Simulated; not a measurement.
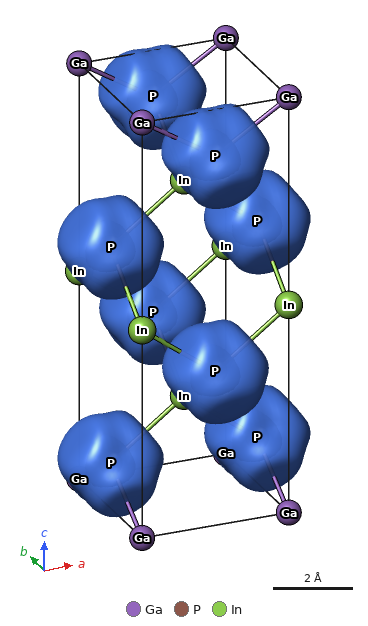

Figure. In3GaP4. Isosurface of the electron localisation function at 0.65 (blue), seen at an oblique angle. Only the valence region is drawn (cores and ρ < 0.01 e/Å³ removed). Sticks mark near contacts.

Space group P-4m2; started from the ordered alloy on zincblende lattice prototype, which need not be the ambient phase.

These are results of DFT, PBE0, plane waves, PAW, not measurements.

In a PAW calculation such maps are meaningful between the atoms, not at the nuclei.

### Describe the localisation domains.

The surface consists of four regions on P in which the atom's valence shell and bonds are merged, counted in one cell of 8 atoms. Any copies at cell faces, edges or corners count once. Profiles from the grid: Ga–P (2.41 Å): the ELF peaks at about 0.90 in the valence shell of P, 0.9 Å from its nucleus, and is about 0.80 at the midpoint. In–P (2.54 Å): the ELF peaks at about 0.90 in the valence shell of P, 0.9 Å from its nucleus, and is about 0.55 at the midpoint.

Time and hardware: the PBE0 single point behind this (8 atoms in its input) needed 1.9 min of wall time on 4 threads of Arm Neoverse V1, with a peak memory of 3 GiB. The host was shared, so the time is rough. The program was a development build.
